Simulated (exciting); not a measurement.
**ZnO: density, localisation and related maps**

Input file:

```
<input>
  <title>ZnO</title>
  <structure speciespath="./" tshift="false">
    <crystal scale="1">
      <basevect>5.079980665480 0.000000000000 0.000000000000</basevect>
      <basevect>0.000000000000 5.079980665480 0.000000000000</basevect>
      <basevect>0.000000000000 0.000000000000 5.079980665480</basevect>
    </crystal>
    <species speciesfile="Zn.xml" rmt="2">
      <atom coord="0.000000000000 0.000000000000 0.000000000000"/>
    </species>
    <species speciesfile="O.xml" rmt="1.45">
      <atom coord="0.500000000000 0.500000000000 0.500000000000"/>
    </species>
  </structure>
  <groundstate do="fromscratch" ngridk="10 10 10" rgkmax="7.5" gmaxvr="14" lmaxapw="10" lmaxmat="10" lmaxvr="8" xctype="GGA_PBE" stype="Fermi Dirac" swidth="0.00183747" nempty="10" ValenceRelativity="iora*" epsengy="1e-05" epspot="1e-05" maxscl="60" tforce="true" outputlevel="normal"/>
  <properties>
    <chargedensityplot>
      <plot3d>
        <box grid="14 14 14">
          <origin coord="0 0 0"/>
          <point coord="1 0 0"/>
          <point coord="0 1 0"/>
          <point coord="0 0 1"/>
        </box>
      </plot3d>
    </chargedensityplot>
    <elfplot>
      <plot3d>
        <box grid="14 14 14">
          <origin coord="0 0 0"/>
          <point coord="1 0 0"/>
          <point coord="0 1 0"/>
          <point coord="0 0 1"/>
        </box>
      </plot3d>
    </elfplot>
    <exccplot>
      <plot3d>
        <box grid="14 14 14">
          <origin coord="0 0 0"/>
          <point coord="1 0 0"/>
          <point coord="0 1 0"/>
          <point coord="0 0 1"/>
        </box>
      </plot3d>
    </exccplot>
  </properties>
</input>
```

Launched as:

```sh
OMP_NUM_THREADS=1 exciting_smp
```

Below, planes, directions and counts refer to the conventional cell (a = 2.69 Å, b = 2.69 Å, c = 2.69 Å, α = 90.00°, β = 90.00°, γ = 90.00°).

Space group Pm-3m; a generated structure, not necessarily the stable one.

All numbers below come from Kohn-Sham DFT of a periodic cell, PBE, all-electron LAPW+lo, shipped species files in exciting sodium.

The calculation treats all electrons.

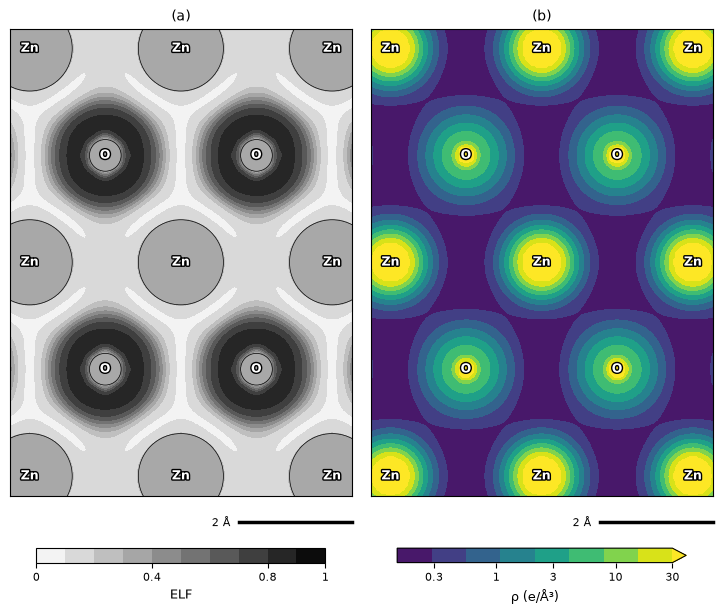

Figure 1. (a) electron localisation function; (b) electron density on the (101̄) plane of the conventional cell. Grey discs cover the atomic cores in the ELF map.

> What do the fields say about this system?

The plane passes through Zn and O nuclei. Zn–O (2.33 Å): the density is about 0.28 e/Å³ at the midpoint; the ELF is about 0.15 at the midpoint (no shared electron pair shows on this line). Between the atoms the lowest density in this plane is 0.15 e/Å³.

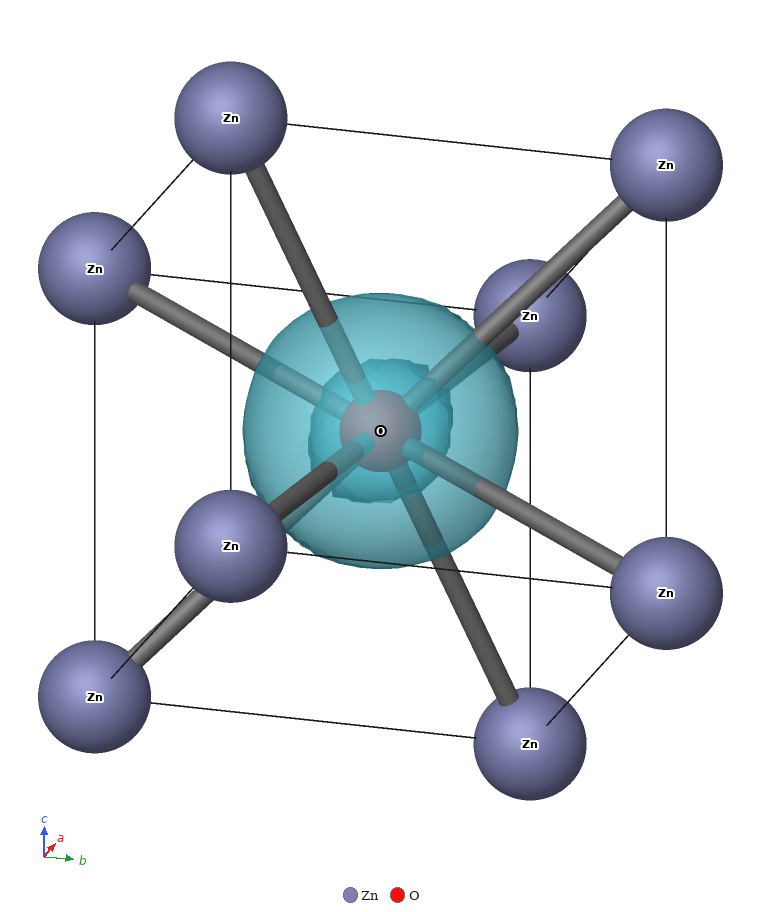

Figure 2. Isosurface of the electron localisation function at 0.7 (cyan), seen at an oblique angle. Core shells and regions of very low density are left out. Sticks mark near contacts.

> What do the ELF domains correspond to?

The surface consists of one region wrapped around O (its valence shell), counted in one cell of 2 atoms. Any copies at cell faces, edges or corners count once.

Time and hardware: the PBE single point behind this (2 atoms in its input) took 3.3 min on one thread of Arm Neoverse V1. The host was shared with other jobs.
